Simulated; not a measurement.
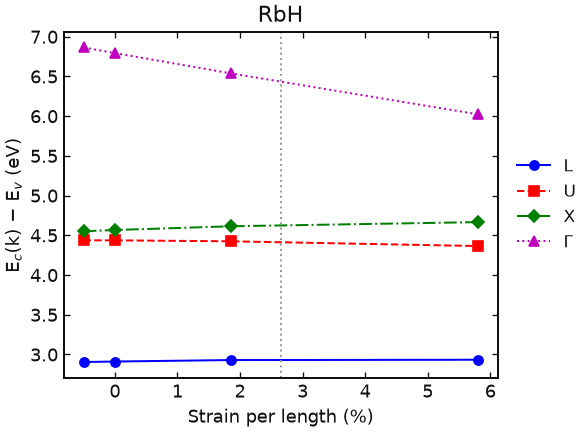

Lowest conduction level at each named k point, counted from the valence-band top at L. The names follow the standardised cell of this lattice; in reduced coordinates of the cell that was run, L is (0.5, 0.5, 0.5), U is (0.625, 0.25, 0.625) and X is (0.5, 0, 0.5). One run is left out (dotted line).

System: rocksalt RbH, space group Fm-3m (No. 225), 2 atoms in the primitive cell, relaxed with r2SCAN; unstrained, cubic a = 6.004 Å. All lengths are scaled by the strain listed; symmetry fixes the atoms. Points keep the names and reduced coordinates of the unstrained primitive cell. Method: PBE, built-in PAW set, no spin polarisation, no spin-orbit coupling, 8×8×8 k mesh, 420 eV cutoff, Fermi-Dirac smearing of 0.02 eV.

```csv
strain,L (eV),U (eV),X (eV),Γ (eV)
−0.5 %,2.90,4.44,4.55,6.86
0 %,2.91,4.44,4.57,6.79
+1.85 %,2.93,4.42,4.61,6.54
+5.8 %,2.93,4.36,4.67,6.02
```

Fill in the row for +2.66 %.

Answer. Fits through the other points give 2.92 eV at L (a straight line), 4.40 eV at U (a straight line), 4.63 eV at X (a parabola) and 6.44 eV at Γ (a straight line). The run itself gives 2.93, 4.42, 4.63 and 6.43 eV, within 0.02 eV of the estimates.

Which of these conduction levels is lowest, and does that change?

Answer. The lowest is the one at L, over the whole range, so among these points the gap stays direct.

LDA, GGA and most meta-GGA functionals understate gaps.

Cost: 5 timed runs behind this (PBE single point; inputs of 2 atoms) took 1.8 to 4.1 s of wall time each (median 2.1 s), on 2 to 4 threads (processor not recorded). Launch command of the longest: `dft run input.yaml --threads 4 --pin off --max-ram 3686MiB --backend cpu --events-out ev --progress --plain --runs-dir out`. The program was a development build.
